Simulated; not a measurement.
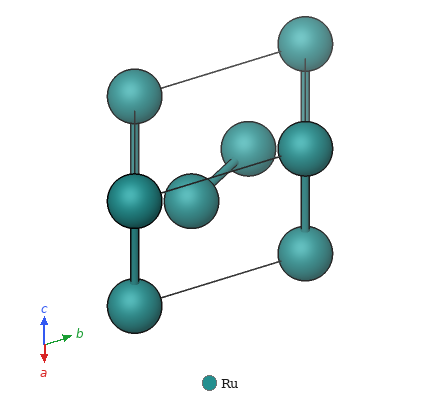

The structure, seen along [101]; the drawing may span several cells.

Structure (in its standard cell), coordinates from a relaxation with DFT PBEsol, scalar-relativistic, plane waves, PAW; the starting structure was generated, so it need not be a known form of this composition:

```
CELL_PARAMETERS angstrom
4.22190 0.00000 0.00000
-2.11095 3.65627 0.00000
0.00000 0.00000 2.65128
ATOMIC_POSITIONS crystal
Ru 0.00000 0.00000 0.00000
Ru 0.33333 0.66667 0.50000
Ru 0.66667 0.33333 0.50000
```

### What does the kinematic electron diffraction pattern along [101] look like at 200 kV (B = 0.8 Å²)?

The spots form a centred rectangular net whose two shortest vectors correspond to d = 3.66 Å and 2.15 Å, 72.9° apart. They are 0 1 0 (itself too weak to see) and 1 0 -1. The pattern has symmetry 2mm. Reflections such as 0 1 0, 0 2 0, 2 -2 -2 are allowed by the space group alone, but for these atoms absent or too weak to see.

Strongest reflections with d > 0.83 Å, one of each family (|F|² from tabulated Gaussian fits of the electron scattering factors, times a small damping for the curvature of the Ewald sphere):

| hkl | d (Å) | I (strongest = 100) |
| --- | --- | --- |
| 1 0 -1 | 2.146 | 100 |
| 0 3 0 | 1.219 | 58 |
| 2 -1 -2 | 1.123 | 45 |
| 1 2 -1 | 1.225 | 26 |
| 1 1 -1 | 1.651 | 15 |
| 1 3 -1 | 0.947 | 11 |

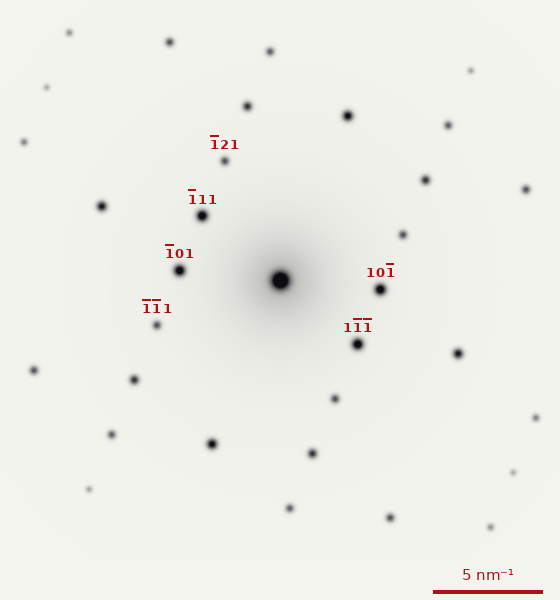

Calculated pattern, seen from the source side with [101] pointing towards the source.

Cost: the PBEsol cell relaxation behind this (3 atoms in its input) took 56 s of wall time on one thread (processor not recorded). The program was a development build.
